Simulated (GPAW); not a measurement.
# Si3N4 (P-43m) in GPAW: convergence with density grid spacing (A)

Aim: find how far density grid spacing (A) must go before the results for Si3N4 settle, at PBE. This setting moves, with any that are tied to it; all else stays.

Program: GPAW 26.7.0. These are calculated values, not measurements. Logs are shortened: lines on timing, memory, paths and dates and some standing lists are left out, and cuts for length are marked. The log counts tension as positive stress, the text compression.

## Step 1: Starting point

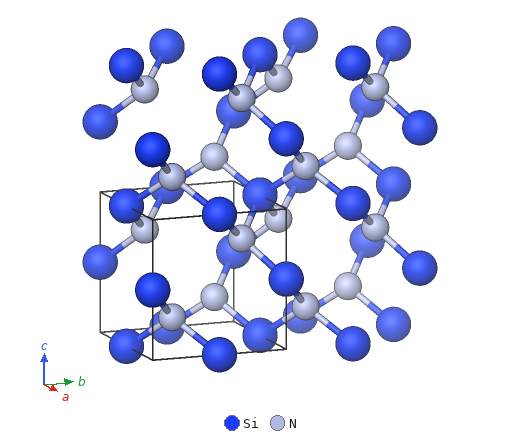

The structure, seen slightly off an axis (silicon blue, nitrogen light blue).

The cell was built by a generator and needn't be a form met in nature.

## Step 2: With density grid spacing (A) 0.24

File run.py:

```python
from ase import Atoms
from ase.dft.bandgap import bandgap
from ase.io import write
from ase.units import GPa
from gpaw import GPAW, PW

atoms = Atoms(['Si', 'Si', 'Si', 'N', 'N', 'N', 'N'],
              cell=[[4.13078, 0.0, 0.0],
                    [0.0, 4.13078, 0.0],
                    [0.0, 0.0, 4.13078]],
              scaled_positions=[[0.0, 0.0, 0.5],
                                [0.5, 0.0, 0.0],
                                [0.0, 0.5, 0.0],
                                [0.23952, 0.23952, 0.76048],
                                [0.76048, 0.76048, 0.76048],
                                [0.23952, 0.76048, 0.23952],
                                [0.76048, 0.23952, 0.23952]],
              pbc=True)

calc = GPAW(mode=PW(800),
            h=0.24,
            xc='PBE',
            kpts={'size': (5, 5, 5), 'gamma': True},
            occupations={'name': 'fermi-dirac', 'width': 0.05},
            nbands=31,
            convergence={'density': 1e-05, 'energy': 1e-05},
            maxiter=100,
            txt='gpaw.txt')
atoms.calc = calc
energy = atoms.get_potential_energy()
forces = atoms.get_forces()
stress = atoms.get_stress()
calc.write('gs.gpw')
write('result.traj', atoms)
print(f'Energy: {energy:.6f} eV')
print('Forces (eV/A):')
print(forces.round(4))
print('Stress (GPa):', (stress / GPa).round(3))
print('Fermi level:', round(calc.get_fermi_level(), 4), 'eV')
print(f'Gap: {bandgap(calc)[0]:.4f} eV, direct: {bandgap(calc, direct=True)[0]:.4f} eV')
```

Potentials or basis: GPAW PAW data sets (gpaw-data 1.2.1), pw.

Launch:

```console
$ OMP_NUM_THREADS=1 python run.py
```

It took 1.2 s on 1 thread of Arm Neoverse V2, shared host; peak memory 0.13 GiB.

The input was rejected before any iteration.

## Step 3: With density grid spacing (A) 0.2

Edit run.py of step 2 so:

```diff
@@ -20,3 +20,3 @@
 calc = GPAW(mode=PW(800),
-            h=0.24,
+            h=0.2,
             xc='PBE',
```

Potentials or basis: GPAW PAW data sets (gpaw-data 1.2.1), pw.

Launch:

```console
$ OMP_NUM_THREADS=1 python run.py
```

gpaw.txt:

```text
__  _  _
 | _ |_)|_||  |
 |__||  | ||/\| - 26.7.0

Input parameters:
  mode=PW(ecut=800.0),
  convergence={'density': 1e-05, 'energy': 1e-05},
  h=0.2,
  kpts=MonkhorstPack(size=(5, 5, 5), gamma=True),
  maxiter=100,
  nbands=31,
  occupations=Occupations(name='fermi-dirac', width=0.05),
  xc=XC(name='PBE')

Diagonalizing LCAO Hamiltonian
Converting LCAO to pw mode
    .---------.
   /|         |
  / |      N  |
 *  N         |
 |  |         |
 Si .-N-------.
 | Si    N   /
 |/         /
 *----Si---*

Atoms  # Å, Bohr magnetons
|   | symbol |        x |        y |        z |    initial magnetic moments |
|---|--------|----------|----------|----------|-----------------------------|
| 0 |     Si | 0.000000 | 0.000000 | 2.065390 | ( 0.0000,  0.0000,  0.0000) |
| 1 |     Si | 2.065390 | 0.000000 | 0.000000 | ( 0.0000,  0.0000,  0.0000) |
| 2 |     Si | 0.000000 | 2.065390 | 0.000000 | ( 0.0000,  0.0000,  0.0000) |
| 3 |      N | 0.989404 | 0.989404 | 3.141376 | ( 0.0000,  0.0000,  0.0000) |
| 4 |      N | 3.141376 | 3.141376 | 3.141376 | ( 0.0000,  0.0000,  0.0000) |
| 5 |      N | 0.989404 | 3.141376 | 0.989404 | ( 0.0000,  0.0000,  0.0000) |
| 6 |      N | 3.141376 | 0.989404 | 0.989404 | ( 0.0000,  0.0000,  0.0000) |

Unit cell  # Å
| periodic |        x |        y |        z |  lengths |    angles |
|----------|----------|----------|----------|----------|-----------|
|      yes | 4.130780 | 0.000000 | 0.000000 | 4.130780 | 90.000000 |
|      yes | 0.000000 | 4.130780 | 0.000000 | 4.130780 | 90.000000 |
|      yes | 0.000000 | 0.000000 | 4.130780 | 4.130780 | 90.000000 |

Number of symmetries: 24
Symmetry operations  # r_c * U_cc + t_c -> r_c
|    | kind |            matrix            |
|----|------|------------------------------|
|  0 |  E   |  1, 0, 0,  0, 1, 0,  0, 0, 1 |
|  1 |  σ   |  1, 0, 0,  0, 0, 1,  0, 1, 0 |
|  2 |  σ   |  1, 0, 0,  0, 0,-1,  0,-1, 0 |
|  3 |  C2  |  1, 0, 0,  0,-1, 0,  0, 0,-1 |
|  4 |  σ   |  0, 1, 0,  1, 0, 0,  0, 0, 1 |
|  5 |  C3  |  0, 1, 0,  0, 0, 1,  1, 0, 0 |
|  6 |  C3  |  0, 1, 0,  0, 0,-1, -1, 0, 0 |
|  7 |  S4  |  0, 1, 0, -1, 0, 0,  0, 0,-1 |
|  8 |  C3  |  0, 0, 1,  1, 0, 0,  0, 1, 0 |
|  9 |  σ   |  0, 0, 1,  0, 1, 0,  1, 0, 0 |
| 10 |  S4  |  0, 0, 1,  0,-1, 0, -1, 0, 0 |
| 11 |  C3  |  0, 0, 1, -1, 0, 0,  0,-1, 0 |
| 12 |  C3  |  0, 0,-1,  1, 0, 0,  0,-1, 0 |
| 13 |  σ   |  0, 0,-1,  0, 1, 0, -1, 0, 0 |
| 14 |  S4  |  0, 0,-1,  0,-1, 0,  1, 0, 0 |
| 15 |  C3  |  0, 0,-1, -1, 0, 0,  0, 1, 0 |
| 16 |  S4  |  0,-1, 0,  1, 0, 0,  0, 0,-1 |
| 17 |  C3  |  0,-1, 0,  0, 0, 1, -1, 0, 0 |
| 18 |  C3  |  0,-1, 0,  0, 0,-1,  1, 0, 0 |
| 19 |  σ   |  0,-1, 0, -1, 0, 0,  0, 0, 1 |
| 20 |  C2  | -1, 0, 0,  0, 1, 0,  0, 0,-1 |
| 21 |  S4  | -1, 0, 0,  0, 0, 1,  0,-1, 0 |
| 22 |  S4  | -1, 0, 0,  0, 0,-1,  0, 1, 0 |
| 23 |  C2  | -1, 0, 0,  0,-1, 0,  0, 0, 1 |

BZ-sampling:
  Number of BZ points: 125
  Number of IBZ points: 10

  Monkhorst-Pack size: [5, 5, 5]
  Monkhorst-Pack shift: [0, 0, 0]

K-points  # in reciprocal-cell coordinates
|   |                                coordinates |     weight |
|---|--------------------------------------------|------------|
| 0 | (  0.00000000,   0.00000000,   0.00000000) | 0.00800000 |
| 1 | (  0.20000000,   0.00000000,   0.00000000) | 0.04800000 |
| 2 | (  0.20000000,   0.20000000,   0.00000000) | 0.09600000 |
| 3 | (  0.20000000,   0.20000000,   0.20000000) | 0.06400000 |
| 4 | (  0.40000000,   0.00000000,   0.00000000) | 0.04800000 |
| 5 | (  0.40000000,   0.20000000,   0.00000000) | 0.19200000 |
| 6 | (  0.40000000,   0.20000000,   0.20000000) | 0.19200000 |
| 7 | (  0.40000000,   0.40000000,   0.00000000) | 0.09600000 |
| 8 | (  0.40000000,   0.40000000,   0.20000000) | 0.19200000 |
| 9 | (  0.40000000,   0.40000000,   0.40000000) | 0.06400000 |

Plane wave coefficients: 3695
Cutoff: 800.0 eV

Spin-components: 1 (collinear spins)
Bands:           31
Projectors:      35
Spin-degeneracy: 2
Datatype:        complex128

Parallelization:
  kpt:    1
  domain: 1
  band:   1

Density:
  Valence electrons: 32.0
  Components: 1
  Grid points: [21 21 21]
  Charge: 0.0  # |e|

Potential:
  Grid points: [21 21 21]

species:
  Si:
    name:    Silicon
    Z:       14.0
    valence: 4
    core:    10
    charge:  0.0  # [|e|]
    compensation charges:
      type: gauss
      rc: 0.33  # [Å]
      lmax: 2
    cutoffs:
      filter: 1.86  # [Å]
      core: 2.06  # [Å]
    projectors
    | kind |    occ | energy [eV] | rcut [Å] |
    |------|--------|-------------|----------|
    |   3s |  2.000 |     -10.812 |    1.058 |
    |   3p |  2.000 |      -4.081 |    1.058 |
    |    s |        |      16.399 |    1.058 |
    |    p |        |      23.130 |    1.058 |
    |    d |        |       0.000 |    1.058 |

    Using partial waves for Si as LCAO basis

  N:
    name:    Nitrogen
    Z:       7.0
    valence: 5
    core:    2
    charge:  0.0  # [|e|]
    compensation charges:
      type: gauss
      rc: 0.18  # [Å]
      lmax: 2
    cutoffs:
      filter: 1.11  # [Å]
      core: 0.96  # [Å]
    projectors
    | kind |    occ | energy [eV] | rcut [Å] |
    |------|--------|-------------|----------|
    |   2s |  2.000 |     -18.583 |    0.603 |
    |   2p |  3.000 |      -7.089 |    0.529 |
    |    s |        |       8.629 |    0.603 |
    |    p |        |      20.123 |    0.529 |
    |    d |        |       0.000 |    0.577 |

    Using partial waves for N as LCAO basis

Reference energy: -29585.918768  # eV

eigensolver:
  PPCG
  Converge bands: occupied
  niter=2

density mixing:
  MSR1-Mixer
  Pratt-step length: 0.05
  Maximum mixing coefficient: 0.75
  Old densities: 10
  SVD Regularization: 0.005
  Good broyden scale: 1.0
  Trust region scale: 1.0
  Backstep threshold: 4.0
  History deletion threshold: 6.0
  Fourier metric: weight=20.0, sigma=0.015

occupation numbers:
  Fermi-Dirac:
    width: 0.0500  # eV

poisson solver:
  ecut: 6400.0  # eV

xc functional:
  name: PBE with 2 nearest neighbor stencil

convergence criteria:
- Maximum integral of absolute [dens]ity change: 1e-05 electrons / valence electron
- Maximum [total energy] change in last 3 cyles: 1e-05 eV / valence electron
- Maximum integral of absolute [eigenst]ate change: 4e-08 eV^2 / valence electron
maximum number of iterations: 100

SCF iterations
|iter     | |      energy | eigst |  dens |
|---------|-|-------------|-------|-------|
|iter:   1| |  -62.353907 | +0.08 |       |
|iter:   2| |  -60.626663 | -1.82 | -0.60 |
|iter:   3| |  -55.389023 | -0.74 | -0.65 |
|iter:   4| |  -55.431115 | -2.67 | -1.31 |
|iter:   5| |  -55.451696 | -3.38 | -1.64 |
|iter:   6| |  -55.452140 | -5.21 | -2.69 |
|iter:   7| |  -55.452184 | -6.30 | -3.22 |
|iter:   8| |  -55.452185c| -7.91c| -4.33 |
|iter:   9| |  -55.452185c| -8.11c| -4.88 |
|iter:  10| |  -55.452185c| -8.99c| -5.64c|

Converged in 10 steps
Energy contributions relative to reference atoms: (reference = -29585.918768)

Energy contributions:
  Kinetic:          53.541666
  Coulomb:         -46.114538
  Zero:              0.313542
  External:          0.000000
  Xc:              -63.192855
  Entropy:          -0.000000
  Spinorbit:         0.000000
  ----------------------------
  Free energy:     -55.452185
  Extrapolated:    -55.452185

dipole moment: (-17.737693, -17.737693, -17.737693)  # |e|*Ang

Fermi level: 8.204
Eigenvalues  # (at kpt = [0.000, 0.000, 0.000])
| band index |      eig [eV] | occ [0-2] |
|------------|---------------|-----------|
|          0 |       -10.794 |     2.000 |
|        ... |               |           |
|          8 |         2.679 |     2.000 |
|          9 |         2.698 |     2.000 |
|         10 |         3.845 |     2.000 |
|         11 |         3.845 |     2.000 |
|         12 |         3.845 |     2.000 |
|         13 |         6.982 |     2.000 |
|         14 |         6.982 |     2.000 |
|         15 |         6.982 |     2.000 |
|         16 |         9.925 |     0.000 |
|         17 |         9.925 |     0.000 |
|         18 |         9.925 |     0.000 |
|         19 |        11.430 |     0.000 |
|         20 |        13.989 |     0.000 |
|         21 |        13.989 |     0.000 |
|         22 |        17.405 |     0.000 |
|         23 |        18.635 |     0.000 |
|        ... |               |           |
|         30 |        21.442 |     0.000 |

Gap: 2.783 eV
Transition (v -> c):
  (s=0, k=9, n=15, [0.40, 0.40, 0.40]) -> (s=0, k=0, n=16, [0.00, 0.00, 0.00])
Direct/indirect transitions are different
Direct gap: 2.942 eV
Transition at: (s=0, k=0, n=15, [0.00, 0.00, 0.00])

Forces  # eV/Ang
|        x |        y |        z |
|----------|----------|----------|
| -0.00000 | -0.00000 | -0.00000 |  # Si   0
| -0.00000 | -0.00000 |  0.00000 |  # Si   1
| -0.00000 | -0.00000 |  0.00000 |  # Si   2
|  0.03606 |  0.03606 | -0.03606 |  # N    3
| -0.03606 | -0.03606 | -0.03606 |  # N    4
|  0.03606 | -0.03606 |  0.03606 |  # N    5
| -0.03606 |  0.03606 |  0.03606 |  # N    6

Stress tensor  # eV/Ang^3
|         x |         y |         z |
|-----------|-----------|-----------|
| -0.015459 | -0.000000 | -0.000000 |
| -0.000000 | -0.015459 | -0.000000 |
| -0.000000 | -0.000000 | -0.015459 |

# Writing to gs.gpw (mode='')
```

stdout:

```text
Energy: -55.452185 eV
Forces (eV/A):
[[-0.     -0.     -0.    ]
 [-0.     -0.      0.    ]
 [-0.     -0.      0.    ]
 [ 0.0361  0.0361 -0.0361]
 [-0.0361 -0.0361 -0.0361]
 [ 0.0361 -0.0361  0.0361]
 [-0.0361  0.0361  0.0361]]
Stress (GPa): [-2.477 -2.477 -2.477 -0.    -0.    -0.   ]
Fermi level: 8.2041 eV
Gap: 2.7826 eV, direct: 2.9422 eV
```

It took 14 s on 1 thread of Arm Neoverse V2, shared host; peak memory 0.17 GiB.

What came out:

```
Free energy            : -55.4522 eV
Pressure               : 2.5 GPa
Largest force          : 0.062 eV/Å
Band gap on the k mesh : 2.78 eV, indirect (least direct gap 2.94 eV)
```

## Step 4: With density grid spacing (A) 0.17

Edit run.py of step 3 so:

```diff
@@ -20,3 +20,3 @@
 calc = GPAW(mode=PW(800),
-            h=0.2,
+            h=0.17,
             xc='PBE',
```

Launch:

```console
$ OMP_NUM_THREADS=1 python run.py
```

Run time: 15 s. Hardware: 1 thread of Arm Neoverse V2, shared host; peak memory 0.18 GiB.

Results:

| Item | Value |
| --- | --- |
| Free energy | -55.3444 eV |
| Pressure | 1.8 GPa |
| Largest force | 0.134 eV/Å |
| Band gap on the k mesh | 2.76 eV, indirect (least direct gap 2.92 eV) |

## Step 5: With density grid spacing (A) 0.15

Edit run.py of step 4 so:

```diff
@@ -20,3 +20,3 @@
 calc = GPAW(mode=PW(800),
-            h=0.17,
+            h=0.15,
             xc='PBE',
```

Launch:

```console
$ OMP_NUM_THREADS=1 python run.py
```

Run time: 19 s. Hardware: 1 thread of Arm Neoverse V2, shared host; peak memory 0.19 GiB.

It converged, with:

- Free energy: -55.3356 eV
- Pressure: 1.7 GPa
- Largest force: 0.131 eV/Å
- Band gap on the k mesh: 2.76 eV, indirect (least direct gap 2.92 eV)

## Step 6: With density grid spacing (A) 0.13

Edit run.py of step 5 so:

```diff
@@ -20,3 +20,3 @@
 calc = GPAW(mode=PW(800),
-            h=0.15,
+            h=0.13,
             xc='PBE',
```

Potentials or basis: GPAW PAW data sets (gpaw-data 1.2.1), pw.

Launch:

```console
$ OMP_NUM_THREADS=1 python run.py
```

Wall time 19 s (1 thread of Arm Neoverse V2, shared host); peak memory 0.21 GiB.

Results (log left out):

```
Free energy            : -55.3364 eV
Pressure               : 1.7 GPa
Largest force          : 0.130 eV/Å
Band gap on the k mesh : 2.76 eV, indirect (least direct gap 2.92 eV)
```

## Step 7: With density grid spacing (A) 0.11

Edit run.py of step 6 so:

```diff
@@ -20,3 +20,3 @@
 calc = GPAW(mode=PW(800),
-            h=0.13,
+            h=0.11,
             xc='PBE',
```

Launch:

```console
$ OMP_NUM_THREADS=1 python run.py
```

It took 35 s on 1 thread of Arm Neoverse V2, shared host; peak memory 0.29 GiB.

The run converged. Its results:

```yaml
Free_energy: -55.3370 eV
Pressure: 1.7 GPa
Largest_force: 0.131 eV/Å
Band_gap_on_the_k_mesh: 2.76 eV, indirect (least direct gap 2.92 eV)
```

## Step 8: With density grid spacing (A) 0.09

Edit run.py of step 7 so:

```diff
@@ -20,3 +20,3 @@
 calc = GPAW(mode=PW(800),
-            h=0.11,
+            h=0.09,
             xc='PBE',
```

Launch:

```console
$ OMP_NUM_THREADS=1 python run.py
```

Run time: 63 s. Hardware: 1 thread of Arm Neoverse V2, shared host; peak memory 0.41 GiB.

The run converged. Its results:

| Property | Result |
| --- | --- |
| Free energy | -55.3372 eV |
| Pressure | 1.7 GPa |
| Largest force | 0.131 eV/Å |
| Band gap on the k mesh | 2.76 eV, indirect (least direct gap 2.92 eV) |

## Step 9: Result

```tsv
density grid spacing (A)	energy less the tightest run, at zero smearing (meV/atom)	pressure (GPa)	largest force (eV/Å)	gap on the mesh (eV)	SCF cycles	CPU time (s)	peak memory (GiB)
0.24	refused	-	-	-	-	-	-
0.2	-16.42	2.48	0.062	2.783	10	14	0.17
0.17	-1.03	1.80	0.134	2.759	10	15	0.18
0.15	0.24	1.69	0.131	2.757	10	19	0.19
0.13	0.11	1.69	0.130	2.757	10	19	0.21
0.11	0.03	1.69	0.131	2.757	10	35	0.29
0.09	0.00	1.69	0.131	2.757	10	63	0.41
```

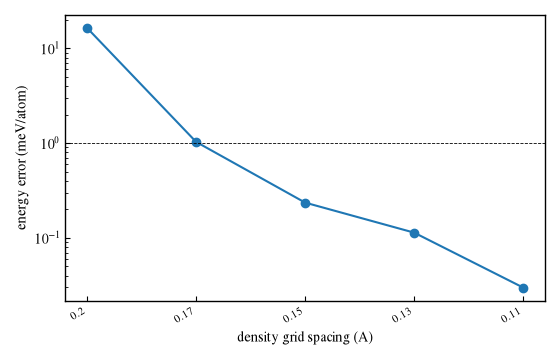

Size of the energy error against the tightest run, which is left out; errors under 0.01 meV/atom are drawn at 0.01, and the dashed line marks 1 meV/atom.

Against the tightest run, the energy stays within 1 meV/atom from 0.15 on; the pressure stays within 0.1 GPa from 0.15 on; the largest force stays within 0.005 eV/Å from 0.17 on; the gap on the mesh stays within 0.01 eV from 0.17 on. The tightest run that finished is the yardstick and may itself not be fully converged.

Caveats: an odd mesh through Γ misses points on the zone boundary, where band edges often lie.
